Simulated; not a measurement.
# Single-point calculation of Be$_{10}$Se$_{10}$ (part 2 of 2)

Continued. System: Be$_{10}$Se$_{10}$ (slab, 20 atoms in the cell). Method: DFT, HSE06, PAW, plane waves; cutoff 420 eV, 4×3×1 k-mesh, Fermi–Dirac smearing of 0.01 eV. The structure is a generated slab.

Geometry of the input (Å; fractional positions):
```
2.5644  -2.5644  0.0000
0.0000  0.0000  5.1288
-20.7322  -20.7322  0.0000
Be 0.9999  0.0118  0.7186
Be 1.0000  0.0083  0.4690
Be 0.0002  0.9378  0.2365
Be 1.0000  0.0089  0.5929
Be 0.0001  0.0088  0.3457
Be 0.4999  0.5088  0.6539
Be 0.5000  0.5089  0.4068
Be 0.4998  0.4378  0.7632
Be 0.5000  0.5083  0.5306
Be 0.5000  0.5118  0.2810
Se 0.9999  0.2571  0.6550
Se 0.0000  0.2588  0.4073
Se 0.9998  0.2427  0.7826
Se 1.0000  0.2585  0.5309
Se 0.0001  0.2609  0.2836
Se 0.5000  0.7588  0.5924
Se 0.5001  0.7571  0.3447
Se 0.4999  0.7609  0.7161
Se 0.5000  0.7585  0.4688
Se 0.5002  0.7427  0.2170
```

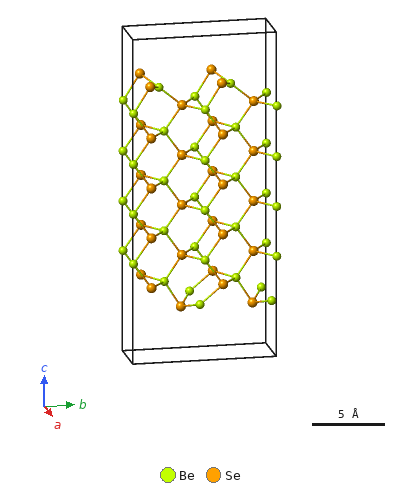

The input geometry (ball-and-stick view of the 1 × 2 repeat of the cell, with the vacuum cut short, seen slightly off an axis).

Output, continued
```
--- Forces (eV/Å), atoms counted from 1 ---
  atom   1  Be    -0.02214436    -0.02213890    -0.03645346
  atom   2  Be     0.00028633     0.00057567    -0.00767189
  atom   3  Be     0.06268656     0.06331950    -0.00027686
  atom   4  Be     0.00088473     0.00092957    -0.01541027
  atom   5  Be    -0.00055659    -0.00076301     0.00325857
  atom   6  Be     0.00017418    -0.00001552     0.00285728
  atom   7  Be    -0.00069480    -0.00076821    -0.01644979
  atom   8  Be    -0.06221581    -0.06244784     0.00093577
  atom   9  Be     0.00015383     0.00035838    -0.00864036
  atom  10  Be     0.02249994     0.02151317    -0.03661880
  atom  11  Se     0.00168866     0.00182125     0.02015095
  atom  12  Se     0.00028221     0.00079631     0.00691040
  atom  13  Se     0.02173911     0.02147979     0.05760574
  atom  14  Se     0.00016686    -0.00039455     0.01118757
  atom  15  Se     0.00498401     0.00473569    -0.03797583
  atom  16  Se    -0.00048196    -0.00012786     0.00698510
  atom  17  Se    -0.00208427    -0.00178749     0.01954275
  atom  18  Se    -0.00522753    -0.00521408    -0.03934349
  atom  19  Se    -0.00018596    -0.00064067     0.01090888
  atom  20  Se    -0.02199191    -0.02127630     0.05839827
  max |Σ_I F_I| component: 9.95e-5 eV/Å
--- Band table (eV; the first three rows and the last of 7) ---
  k-point 0: bands = ["-48.8631", "-48.8631", "-48.8584", "-48.8583", "-48.8556", "-48.8555", "-48.8412", "-48.8412", "-48.8355", "-48.8355", "-48.8062", "-48.8057", "-48.8041", "-48.8036", "-48.8036", "-48.8031", "-48.8004", "-48.7995", "-48.7989", "-48.7987", "-48.7986", "-48.7983", "-48.7983", "-48.7975", "-48.7969", "-48.7964", "-48.7930", "-48.7928", "-48.7917", "-48.7914", "-48.7893", "-48.7892", "-48.7874", "-48.7873", "-48.7872", "-48.7871", "-48.7821", "-48.7820", "-48.7813", "-48.7811", "-48.2320", "-48.2318", "-48.2228", "-48.2227", "-48.1851", "-48.1849", "-48.1754", "-48.1752", "-48.1621", "-48.1619", "-13.5345", "-13.3281", "-13.0110", "-12.6005", "-12.1512", "-11.8005", "-11.5944", "-11.5352", "-11.3931", "-11.3914", "-4.0314", "-3.8286", "-3.5403", "-3.4143", "-3.2404", "-2.7509", "-2.7079", "-2.6142", "-1.9304", "-1.8909", "-1.8095", "-1.3098", "-1.2940", "-1.1163", "-1.0114", "-0.8155", "-0.7738", "-0.4045", "-0.1534", "0.0761", "0.1016", "0.5337", "0.6315", "0.9065", "0.9266", "1.2248", "1.2487", "1.3948", "1.4205", "1.5154", "5.1549", "5.5956", "6.1740", "6.4995", "6.5453", "6.7849", "6.9858", "7.2293", "7.4542", "7.4861", "7.5732", "7.7106", "7.8410", "7.8427", "7.9257", "7.9728", "7.9800", "8.1099", "8.2097", "8.3684"]
  k-point 1: bands = ["-48.8631", "-48.8631", "-48.8584", "-48.8583", "-48.8556", "-48.8555", "-48.8412", "-48.8412", "-48.8355", "-48.8355", "-48.8062", "-48.8057", "-48.8041", "-48.8036", "-48.8036", "-48.8031", "-48.8002", "-48.7998", "-48.7989", "-48.7987", "-48.7986", "-48.7983", "-48.7982", "-48.7978", "-48.7968", "-48.7963", "-48.7930", "-48.7929", "-48.7916", "-48.7914", "-48.7893", "-48.7892", "-48.7874", "-48.7873", "-48.7872", "-48.7871", "-48.7821", "-48.7820", "-48.7813", "-48.7811", "-48.2320", "-48.2318", "-48.2228", "-48.2227", "-48.1851", "-48.1849", "-48.1754", "-48.1752", "-48.1621", "-48.1619", "-13.1373", "-12.9583", "-12.6962", "-12.3870", "-12.1608", "-12.1224", "-12.0445", "-11.9971", "-11.6187", "-11.6178", "-4.4580", "-4.3763", "-4.0064", "-3.7751", "-3.3641", "-3.0877", "-2.7383", "-2.0224", "-1.3874", "-1.0391", "-1.0100", "-0.8194", "-0.7988", "-0.6360", "-0.5716", "-0.3952", "-0.2288", "-0.0883", "0.1211", "0.1317", "0.2282", "0.4613", "0.4885", "0.5313", "0.5723", "0.5901", "0.6080", "0.7326", "0.8992", "0.9655", "5.7958", "6.1437", "6.6029", "6.7720", "6.9431", "7.1033", "7.1487", "7.2314", "7.2975", "7.3956", "7.6230", "7.6538", "7.7885", "8.0361", "8.4547", "8.4653", "8.6161", "8.6255", "8.7187", "8.7306"]
  k-point 2: bands = ["-48.8631", "-48.8631", "-48.8583", "-48.8583", "-48.8556", "-48.8556", "-48.8407", "-48.8407", "-48.8356", "-48.8356", "-48.8062", "-48.8057", "-48.8038", "-48.8037", "-48.8033", "-48.8032", "-48.8003", "-48.7997", "-48.7986", "-48.7984", "-48.7983", "-48.7982", "-48.7980", "-48.7976", "-48.7970", "-48.7965", "-48.7927", "-48.7926", "-48.7918", "-48.7915", "-48.7890", "-48.7889", "-48.7874", "-48.7873", "-48.7871", "-48.7870", "-48.7822", "-48.7821", "-48.7811", "-48.7810", "-48.2315", "-48.2313", "-48.2230", "-48.2228", "-48.1851", "-48.1849", "-48.1753", "-48.1752", "-48.1619", "-48.1618", "-13.0900", "-12.8986", "-12.6101", "-12.2469", "-11.8672", "-11.6062", "-11.5347", "-11.5144", "-11.2530", "-11.2528", "-3.5760", "-3.4717", "-3.4443", "-3.3914", "-3.1047", "-2.8046", "-2.7680", "-2.6269", "-2.6232", "-2.2895", "-2.2129", "-1.7843", "-1.7512", "-1.7328", "-1.6393", "-1.2762", "-1.2129", "-1.1530", "-1.0147", "-0.9761", "-0.8600", "-0.6921", "-0.4292", "-0.4248", "-0.0919", "-0.0084", "0.2464", "0.3148", "0.6075", "1.0626", "5.7852", "5.8331", "6.3051", "6.5171", "6.7656", "6.8435", "7.2699", "7.3987", "7.5403", "7.7888", "7.8377", "8.0702", "8.1073", "8.3516", "8.5313", "8.5393", "8.7729", "8.7978", "9.0796", "9.3282"]
  k-point 6: bands = ["-48.8631", "-48.8631", "-48.8582", "-48.8582", "-48.8557", "-48.8557", "-48.8402", "-48.8402", "-48.8357", "-48.8357", "-48.8061", "-48.8057", "-48.8037", "-48.8035", "-48.8032", "-48.8030", "-48.8000", "-48.8000", "-48.7983", "-48.7981", "-48.7980", "-48.7980", "-48.7979", "-48.7976", "-48.7971", "-48.7966", "-48.7924", "-48.7923", "-48.7918", "-48.7917", "-48.7886", "-48.7885", "-48.7875", "-48.7874", "-48.7870", "-48.7869", "-48.7823", "-48.7822", "-48.7809", "-48.7807", "-48.2311", "-48.2309", "-48.2231", "-48.2229", "-48.1850", "-48.1849", "-48.1753", "-48.1752", "-48.1617", "-48.1616", "-12.0516", "-12.0513", "-11.9239", "-11.9238", "-11.7482", "-11.7480", "-11.5816", "-11.5813", "-11.0769", "-11.0766", "-4.4845", "-4.4844", "-4.2778", "-4.2776", "-3.9451", "-3.9450", "-3.6407", "-3.6405", "-3.3604", "-3.3601", "-2.2469", "-2.2466", "-2.0490", "-2.0488", "-1.6048", "-1.6044", "-1.3345", "-1.3343", "-0.9973", "-0.9971", "-0.6521", "-0.6520", "-0.3124", "-0.3123", "-0.1644", "-0.1643", "0.1462", "0.1464", "0.5854", "0.5855", "5.8031", "5.8033", "6.9361", "6.9366", "6.9945", "6.9949", "7.2535", "7.2537", "7.4963", "7.4964", "8.0679", "8.0679", "8.6493", "8.6496", "8.8641", "8.8643", "9.1634", "9.1634", "9.5458", "9.5459"]
--- Löwdin populations: 20 sites ---
  site symbol       q [e]
     0     Be      0.6139
     1     Be      0.6037
     2     Be      0.6143
     3     Be      0.6045
     4     Be      0.6078
     5     Be      0.6078
     6     Be      0.6045
     7     Be      0.6143
     8     Be      0.6037
     9     Be      0.6139
    10     Se     17.0781
    11     Se     17.0774
    12     Se     17.0569
    13     Se     17.0778
    14     Se     17.0735
    15     Se     17.0774
    16     Se     17.0781
    17     Se     17.0735
    18     Se     17.0778
    19     Se     17.0569
  spilling = 0.017689 (of n_electrons = 180.000000)
```

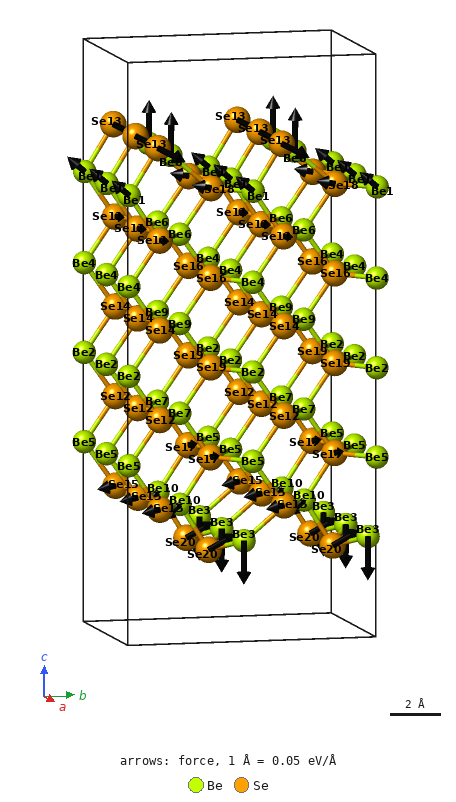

Forces on the atoms as black arrows (ball-and-stick view of the 2 × 2 repeat of the cell, with the vacuum cut short, seen slightly off an axis; atoms are numbered from 1 in the order of the input); the smallest are left out. The largest act on Be3, Be8 (0.09 eV/Å); Se13, Se20 (0.07 eV/Å); Be1, Be10 (0.05 eV/Å); Se15, Se18 (0.04 eV/Å). The geometry is not a stationary point of this energy.

Run time: a run of the HSE06 single point behind this (20 atoms in its input) took 10 s of wall time on one NVIDIA GB200 GPU, with 8 threads of Arm Neoverse V2. Launch command: `dft run in.yaml --threads 8 --pin off --max-ram 118750MiB --runs-dir r --events-out ev --progress --plain --backend cuda --devices 0, --max-vram 170GiB`. The host was shared with other jobs. The program was a development build.
